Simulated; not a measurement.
System: Cd, space group Fd-3m (No. 227).

Starting cell:
```
Cd
1.0
     0.00000    3.53812    3.53812
     3.53812    0.00000    3.53812
     3.53812    3.53812    0.00000
Cd
2
Direct
  0.12500 0.12500 0.12500
  0.87500 0.87500 0.87500
```

Computed with an electronic-structure code: plane-wave DFT, scalar-relativistic PAW made under PBE with cores redone for the functional, no dispersion; the given relaxed cell is scaled uniformly, energy at zero smearing counts from the unscaled cell, pressure at the given Fermi-Dirac smearing is positive in compression. Level: BLYP, no spin polarisation.

- wave cutoff: 420 eV
- smearing width: 0.1 eV
- k mesh: 9×9×9

V(given) is 44.29 Å³/atom.

Predict the energy change per atom against V/V(given). The V/V(given) takes the values 0.88, 0.92, 0.96, 1.00, 1.04, 1.08, 1.12.

A third-order Birch–Murnaghan fit gives V0 = 44.35 Å³/atom, B0 = 5.99 GPa and B′ = 4.7. The energy change per atom is 15.59 meV at V/V(given) 0.88 and 9.40 meV at 1.12; the lowest computed point is at V/V(given) 1.00 (0.00 meV), and no other minimum shows.

| V/V(given) | energy change per atom (meV) |
| --- | --- |
| 0.88 | 15.59 |
| 0.92 | 6.36 |
| 0.96 | 1.62 |
| 1.00 | 0.00 |
| 1.04 | 1.07 |
| 1.08 | 4.49 |
| 1.12 | 9.40 |

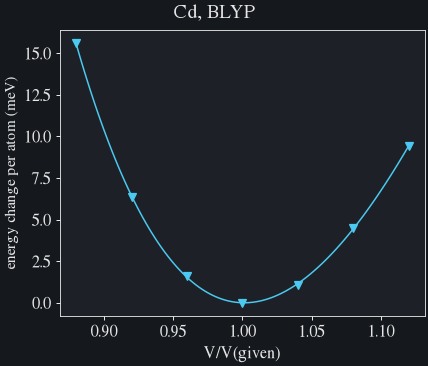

Timing: 7 timed runs behind this (BLYP equation of state; inputs of 2 atoms) needed 1.1 to 1.2 s of wall time each (median 1.2 s), on 2 threads of Intel Xeon Platinum 8488C (Sapphire Rapids). Launch command: `dft run input.yaml --threads 2 --pin off --max-ram 5120MiB --backend cpu --events-out ev --progress --plain --runs-dir out`. The hosts were shared, so the times are rough. The program was a development build.
